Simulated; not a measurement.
**Band-structure calculation, with input and output: Cd₄Te₃Se (part 2 of 2)**

Continued. System: Cd₄Te₃Se (8 atoms in the cell). Method: DFT r2SCAN, scalar-relativistic, plane waves, PAW, no spin polarisation; cutoff 500 eV, 6×6×6 k-mesh, Gaussian smearing of 0.02 eV. The structure was made by a generator, so it may or may not be a known phase.

Geometry of the input (Å; fractional positions):
```
6.5151  0.0000  0.0000
0.0000  6.5151  0.0000
0.0000  0.0000  6.5151
Cd 0.2587  0.7413  0.2587
Cd 0.2587  0.2587  0.7413
Cd 0.7413  0.7413  0.7413
Cd 0.7413  0.2587  0.2587
Te 0.5000  0.0000  0.0000
Te 0.0000  0.0000  0.5000
Te 0.0000  0.5000  0.0000
Se 0.5000  0.5000  0.5000
```

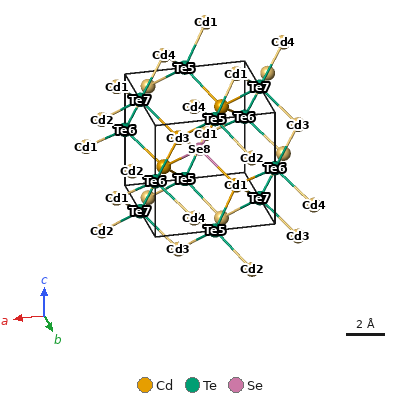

**Figure 1.** The structure as given in the input (ball-and-stick view of the cell of the calculation, seen at an oblique angle; neighbours outside the cell are drawn fainter; atoms are numbered from 1 in the order of the input). An atom can appear more than once, as a periodic image.

**Output, continued**
```
  k-point 2: bands = ["-98.3364", "-98.3364", "-98.3364", "-98.3364", "-58.4969", "-58.4969", "-58.4969", "-58.4969", "-58.4969", "-58.4969", "-58.4968", "-58.4968", "-58.4780", "-58.4779", "-58.4779", "-58.4779", "-41.2065", "-41.2065", "-41.2065", "-41.2031", "-41.2031", "-30.1719", "-30.1719", "-30.1719", "-30.1617", "-30.1616", "-30.1613", "-30.1554", "-30.1551", "-30.1551", "-30.1547", "-30.1547", "-30.1544", "-30.1411", "-30.1409", "-30.1408", "-6.2238", "-4.5420", "-4.3366", "-4.2660", "-1.9154", "-1.9154", "-1.8666", "-1.8389", "-1.8387", "-1.8387", "-1.8171", "-1.8171", "-1.8095", "-1.7750", "-1.7399", "-1.7399", "-1.7067", "-1.6929", "-1.6842", "-1.6842", "-1.6756", "-1.5258", "-1.2624", "-1.1598", "2.4769", "2.4769", "3.1205", "4.3233", "4.3233", "4.3243", "4.5113", "4.8526", "5.0067", "5.0067", "5.8859", "5.8859", "8.9669", "9.7246", "9.9235", "10.5217", "10.5217", "10.6097", "10.6722", "10.9129", "12.6235", "12.6235", "13.3515", "13.7453", "13.9463", "13.9463", "14.2426", "14.4052", "14.5878", "14.5878", "16.3909", "16.4509"]
  k-point 19: bands = ["-98.3365", "-98.3365", "-98.3365", "-98.3364", "-58.4969", "-58.4969", "-58.4969", "-58.4969", "-58.4969", "-58.4968", "-58.4968", "-58.4968", "-58.4780", "-58.4779", "-58.4779", "-58.4779", "-41.2065", "-41.2065", "-41.2065", "-41.2031", "-41.2031", "-30.1722", "-30.1718", "-30.1718", "-30.1616", "-30.1616", "-30.1616", "-30.1550", "-30.1550", "-30.1550", "-30.1548", "-30.1548", "-30.1548", "-30.1409", "-30.1409", "-30.1409", "-6.2121", "-4.3775", "-4.3775", "-4.3775", "-1.8971", "-1.8971", "-1.8971", "-1.8884", "-1.8884", "-1.8884", "-1.8770", "-1.8770", "-1.6943", "-1.6943", "-1.6900", "-1.6900", "-1.6900", "-1.6847", "-1.6847", "-1.6847", "-1.4467", "-1.3633", "-1.3633", "-1.3633", "2.2018", "2.2018", "2.2018", "2.4024", "5.3702", "5.3702", "5.3702", "5.8047", "5.8047", "5.8047", "5.9361", "5.9361", "8.1276", "8.8604", "8.8604", "8.8604", "12.1806", "12.1806", "12.2578", "12.2578", "12.2578", "12.3822", "12.3822", "12.3822", "13.5903", "13.5903", "13.5903", "14.3199", "15.4886", "15.4886", "15.4886", "15.8551"]
--- Löwdin populations: 8 sites ---
  site symbol       q [e]
     0     Cd     18.8118
     1     Cd     18.8118
     2     Cd     18.8118
     3     Cd     18.8118
     4     Te     16.9708
     5     Te     16.9708
     6     Te     16.9708
     7     Se     17.0725
  spilling = 0.005332 (of n_electrons = 144.000000)
--- Bader charges: 8 sites ---
  site symbol  charge [e]  shift [e]
     0     Cd      0.6772     0.0011
     1     Cd      0.6772     0.0011
     2     Cd      0.6772     0.0011
     3     Cd      0.6772     0.0011
     4     Te     -0.6277     0.0009
     5     Te     -0.6276     0.0009
     6     Te     -0.6277     0.0009
     7     Se     -0.8258     0.0018
  estimated error of the sums over rays = 3.8e-4 e
```

**File bader_charges.tsv**
```
# site	symbol	x_ang	y_ang	z_ang	partial_charge_e	electrons	volume_ang3	relative_density_drop	shared_charge_e	partial_wave_shift_e
# quadrature_error_electrons = 3.8e-4
0	Cd	1.6855	4.8296	1.6855	0.67718	47.32282	24.91	-	0.67718	0.00110
1	Cd	1.6855	1.6855	4.8296	0.67718	47.32282	24.91	-	0.67718	0.00110
2	Cd	4.8296	4.8296	4.8296	0.67718	47.32282	24.91	-	0.67718	0.00110
3	Cd	4.8296	1.6855	1.6855	0.67718	47.32282	24.91	-	0.67718	0.00110
4	Te	3.2576	0.0000	0.0000	-0.62766	52.62766	46.24	-	-0.62766	0.00087
5	Te	0.0000	0.0000	3.2576	-0.62764	52.62764	46.24	-	-0.62764	0.00087
6	Te	0.0000	3.2576	0.0000	-0.62765	52.62765	46.24	-	-0.62765	0.00087
7	Se	3.2576	3.2576	3.2576	-0.82576	34.82576	38.03	-	-0.82576	0.00178
```

**File populations.tsv**
```
# site	symbol	l	j	q
# orbitals = lowdin
# n_electrons = 144.000000
# spilling = 0.005332
0	Cd	0_4S	-	1.997195
0	Cd	0_5S	-	0.828290
0	Cd	1_4P	-	5.999374
0	Cd	2_4D	-	9.986990
1	Cd	0_4S	-	1.997195
1	Cd	0_5S	-	0.828290
1	Cd	1_4P	-	5.999374
1	Cd	2_4D	-	9.986990
2	Cd	0_4S	-	1.997195
2	Cd	0_5S	-	0.828290
2	Cd	1_4P	-	5.999374
2	Cd	2_4D	-	9.986990
3	Cd	0_4S	-	1.997195
3	Cd	0_5S	-	0.828290
3	Cd	1_4P	-	5.999374
3	Cd	2_4D	-	9.986990
4	Te	0_5S	-	1.896642
4	Te	1_5P	-	5.074871
4	Te	2_4D	-	9.999244
5	Te	0_5S	-	1.896642
5	Te	1_5P	-	5.074871
5	Te	2_4D	-	9.999244
6	Te	0_5S	-	1.896642
6	Te	1_5P	-	5.074871
6	Te	2_4D	-	9.999244
7	Se	0_4S	-	1.912438
7	Se	1_4P	-	5.160159
7	Se	2_3D	-	9.999887
```

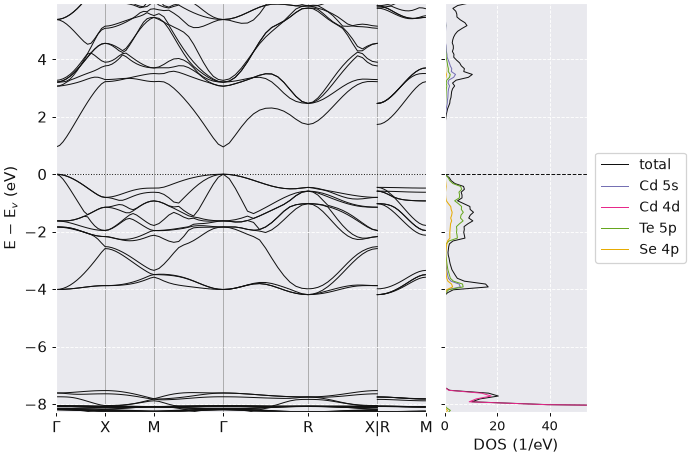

**Figure 2.** Band structure along Γ–X–M–Γ–R–X|R–M and density of states (projected on Löwdin-orthogonalised atomic shells), with energies from the valence-band top. There is a gap of 0.95 eV on this path, direct, at Γ.

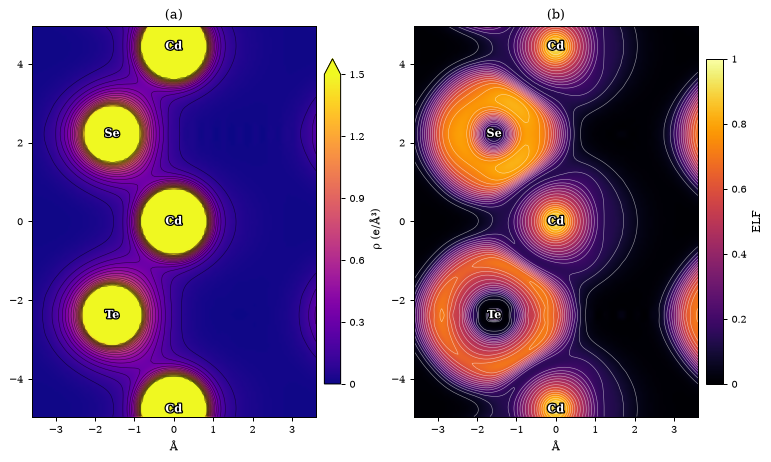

**Figure 3.** (a) valence charge density (pseudo); (b) electron localisation function on the (11̄0) plane of the conventional cell. Atoms in the plane: Cd, Te and Se. Cd–Se (2.72 Å): ρ at the midpoint is about 0.33 e/Å³; the ELF peaks at about 0.85 in the valence shell of Se, 0.9 Å from its nucleus, and drops to about 0.15 between the two atoms, as expected for ionic bonding with no shared pair. Cd–Te (2.86 Å): the density is about 0.33 e/Å³ at the midpoint; the ELF peaks at about 0.70 in the valence shell of Te, 1.2 Å from its nucleus, and drops to about 0.15 between the two atoms. The density dies away to nearly zero in the voids. The strong features right at Cd lie inside the PAW spheres (semicore, d or f shells) and say nothing about bonding. In a PAW calculation such maps are meaningful between the atoms, not at the nuclei.

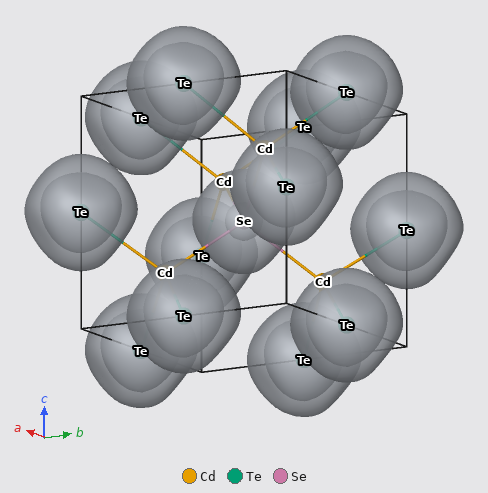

**Figure 4.** Isosurface of the electron localisation function at 0.6 (grey), seen at an oblique angle. Core shells and regions of very low density are left out. Sticks mark near contacts. The outline is the cell set on symmetry axes. Along the contacts the grid gives the following. Cd–Se (2.72 Å): the ELF peaks at about 0.85 in the valence shell of Se, 0.9 Å from its nucleus, and drops to about 0.15 between the two atoms, as expected for ionic bonding with no shared pair. Cd–Te (2.86 Å): the ELF peaks at about 0.70 in the valence shell of Te, 1.2 Å from its nucleus, and drops to about 0.15 between the two atoms.

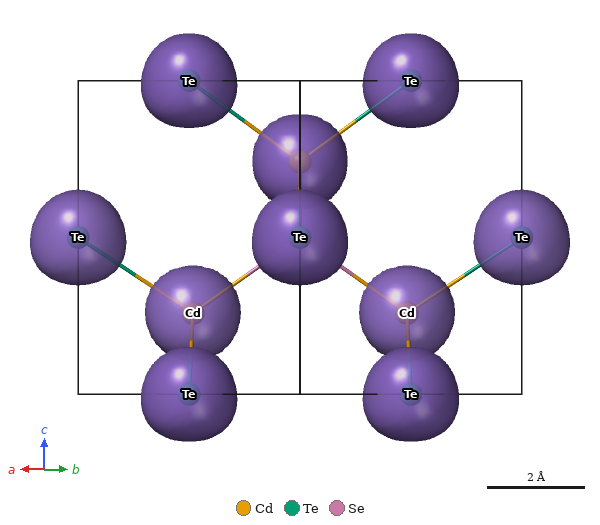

**Figure 5.** Isosurface of the valence charge density (pseudo) at 0.6 e/Å³ (purple), seen along [110]. Sticks mark near contacts. The outline is the cell set on symmetry axes. At this value the density breaks into separate islands; it holds about 80 % of the electrons treated as valence (semicore included). It is pinched off along the Cd–Se (2.72 Å) and Cd–Te (2.86 Å) contacts. On the grid the lowest density along these lines, outside the cores, is 0.32 e/Å³ (Cd–Se, 2.72 Å) and 0.31 e/Å³ (Cd–Te, 2.86 Å).

**Results in brief**

| quantity | value |
| --- | --- |
| outcome | converged |
| space group (tolerance 0.01 Å) | P-43m (215) |
| electrons treated | 144 |
| free energy | −59540.1420 eV |
| Fermi energy | 6.870 eV |
| gap on the k-point mesh | 0.95 eV |
| gap on the band path | 0.95 eV |
| pressure | −1.17 GPa |
| largest force (length of the vector) | 0.009 eV/Å |
| hardware | 4 threads of Intel Xeon (Granite Rapids), 16 GiB of memory available, shared host |
| wall time | 53 s (CPU time 3.5 min) |
| peak memory | 2.4 GiB |

**Notes**

Spin-orbit coupling is left out, which matters for Te.
